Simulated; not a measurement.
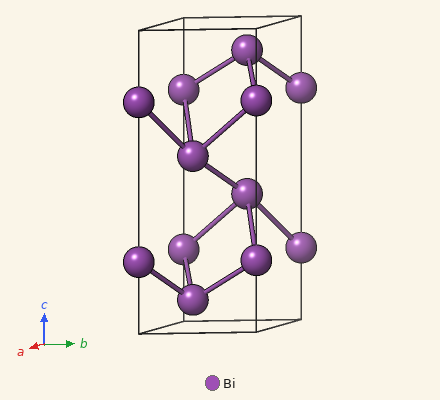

The structure; the drawing may span several cells.

Structure (in its standard cell), the geometry relaxed with the program, DFT PBEsol, scalar-relativistic, plane waves, PAW; the starting structure was generated, so it need not be a known form of this composition:

```yaml
crystal:
  lattice:
    - [4.52470, 0.00000, 0.00000]
    - [-2.26235, 3.91850, 0.00000]
    - [0.00000, 0.00000, 11.64749]
  atoms:
    - { symbol: Bi, position: [0.33333, 0.66667, 0.90348] }
    - { symbol: Bi, position: [0.00000, 0.00000, 0.76318] }
    - { symbol: Bi, position: [0.00000, 0.00000, 0.23682] }
    - { symbol: Bi, position: [0.66667, 0.33333, 0.09652] }
    - { symbol: Bi, position: [0.66667, 0.33333, 0.57015] }
    - { symbol: Bi, position: [0.33333, 0.66667, 0.42985] }
```

### What does the kinematic electron diffraction pattern along [310] look like at 300 kV (B = 0.5 Å²)?

The spots form an oblique net whose two shortest vectors correspond to d = 3.88 Å and 1.47 Å, 82.8° apart. They are 0 0 3 and 1 -3 1 (weak). The pattern has symmetry 2. The lattice centring (R) removes all reflections that break −h + k + l = 3n.

Strongest reflections with d > 0.80 Å, one of each family (|F|² from tabulated Gaussian fits of the electron scattering factors, times a small damping for the curvature of the Ewald sphere):

| hkl | d (Å) | I (strongest = 100) |
| --- | --- | --- |
| 0 0 6 | 1.941 | 100 |
| 1 -3 -2 | 1.435 | 68 |
| 1 -3 4 | 1.320 | 51 |
| 0 0 9 | 1.294 | 25 |
| 0 0 3 | 3.882 | 21 |
| 1 -3 -8 | 1.038 | 19 |

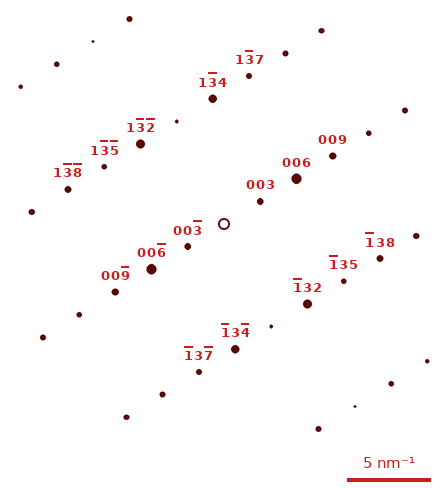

Calculated pattern, seen from the source side with [310] pointing towards the source.

Time and hardware: the PBEsol cell relaxation behind this (2 atoms in its input) took 2.8 min of wall time on one thread (processor not recorded). The program was a development build.
